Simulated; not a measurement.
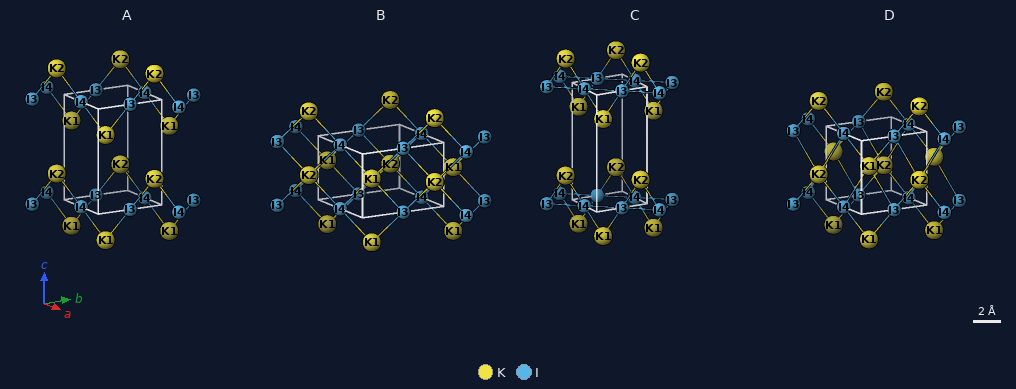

4 geometries from one relaxation of a crystal of KI (built on the random type) (coarse preliminary run), in shuffled order. Style: ball-and-stick. Shown: the cell of the calculation, slightly off an axis.

Case: random cell with space group Cmme (No. 67).

All numbers below come from DFT PBE, scalar-relativistic, plane waves, PAW. (plane-wave cutoff 420 eV; k-point mesh 4 × 4 × 2; occupations gaussian; smearing width 0.1 eV; no spin polarisation; cell and atoms relaxed; force threshold 0.04 eV/Å; at most 70 steps)

> Put them in the order of the run, from the start to the converged end.

C, A, D, B. They are steps 0, 9, 16, 31, at +1631 meV per atom, +691 meV per atom, +388 meV per atom relative to the last. The largest moves relative to the cell, 1.23 Å, are those of K1 and K2. K2 goes along +c. I stays in place. The drawn cell changes as follows: a = b 4.856 → 7.410 Å (+52.6 %), c 9.024 → 4.920 Å (−45.5 %), γ 106.0° → 97.1°; the volume changes by +31.1 %. Some distances before and after: K1–I3 6.924 → 3.474 Å, I3–I4 2.922 → 4.906 Å, K1–I3 (another image) 2.688 → 3.474 Å. New near contacts form: K1–I3 (6.92 → 3.47 Å), K1–I4 (6.92 → 3.47 Å), K2–I3 (6.92 → 3.47 Å), K2–I4 (6.92 → 3.47 Å). Among the angles between lasting bonds that change: I3–K2–I4 65.9° → 89.8°. Within 0.06 Å the space group is Cmme at the start and P4/mmm at the end; at a tighter tolerance it can be lower. The energy falls by 1631 meV per atom in 28 accepted moves (31 points after the start). The largest force component goes from 4.5 to 0.00043 eV/Å. The pressure goes from 11.88 to 0.04 GPa. At 3 points the geometry stayed and the basis and grid were re-selected for the new cell (energy shift of 91.1 meV per atom at most each time). Cost: 5.2 min on 1 thread of Intel(R) Xeon(R) Platinum 8259CL CPU @ 2.50GHz (Skylake/Cascade Lake), on a shared host, peak memory 0.56 GiB.
